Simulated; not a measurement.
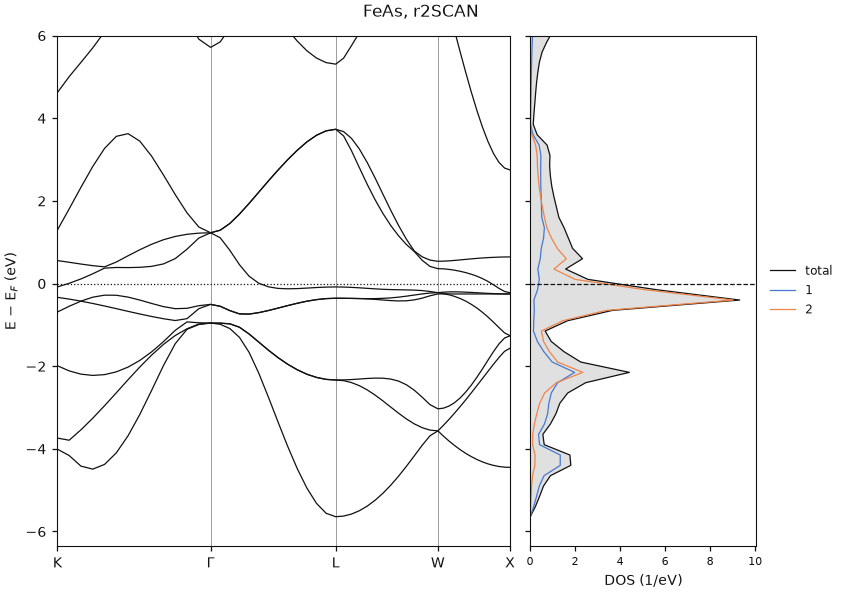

Band structure and density of states. Energies are counted from the Fermi level. The partial curves are projected on Löwdin-orthogonalised atomic shells.

System: FeAs, space group Fm-3m, 2 atoms in the cell, a structure borrowed from another compound; a = 3.72 Å, b = 3.72 Å, c = 3.72 Å, α = 60.00°, β = 60.00°, γ = 60.00°.

Method: DFT with r2SCAN, PAW plane waves, no spin polarisation, 11×11×11 k mesh, 500 eV cutoff, Fermi-Dirac smearing of 0.1 eV.

Question: Assign each number in the legend. The candidates: As 4p, Fe 3d.

Answer: 1 is As 4p; 2 is Fe 3d.

Question: Does this material conduct, going by its bands?

Answer: A metal: 2 bands cross the Fermi level along this path.

The run has no spin polarisation, so a magnetic state may lie lower. The structure was built from a prototype or by substitution, so it need not be a known phase. The cell is at −22 GPa in this functional.

The run behind this (2 atoms in its input) needed 21 s of wall time on one thread (processor not recorded). The program was a development build.
